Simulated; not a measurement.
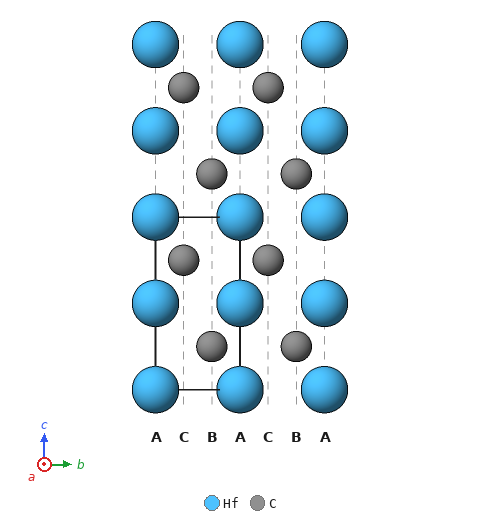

Projection along an edge of the hexagonal mesh, stacking direction c upwards. The dashed lines mark the three columns A (0, 0), B (1/3, 2/3) and C (2/3, 1/3). The sequence starts with the first layer at or above the cell's origin.

HfC (space group P6_3/mmc, No. 194). Coordinates: the end point of a relaxation with the program, DFT PBEsol, scalar-relativistic, plane waves, PAW; the starting structure was generated, so it need not be a known form of this composition.

Give the sequence of layers in one repeat, with element and column.

Hf(A) – C(B) – Hf(A) – C(C) (four layers in 5.72 Å).

How are the C layers alone stacked?

C layers alone: BC, the hexagonal close-packed type.

Which positions between or in the C layers do the other atoms fill?

Hf: two octahedral sites, counted in one hexagonal cell.

Heights of the layers:

```
layer  atoms (column)  height (Å)  to next (Å)
    1           Hf(A)        0.00         1.43
    2            C(B)        1.43         1.43
    3           Hf(A)        2.86         1.43
    4            C(C)        4.29         1.43
```

The PBEsol elastic-constant run behind this (4 atoms in its input) took 98 s of wall time on 4 threads of Arm Neoverse N1. Launch command: `dft run input.yaml --threads 4 --pin off --max-ram 4096MiB --backend cpu --events-out ev --progress --plain --runs-dir out`. The host was shared with other jobs. The program was a development build.
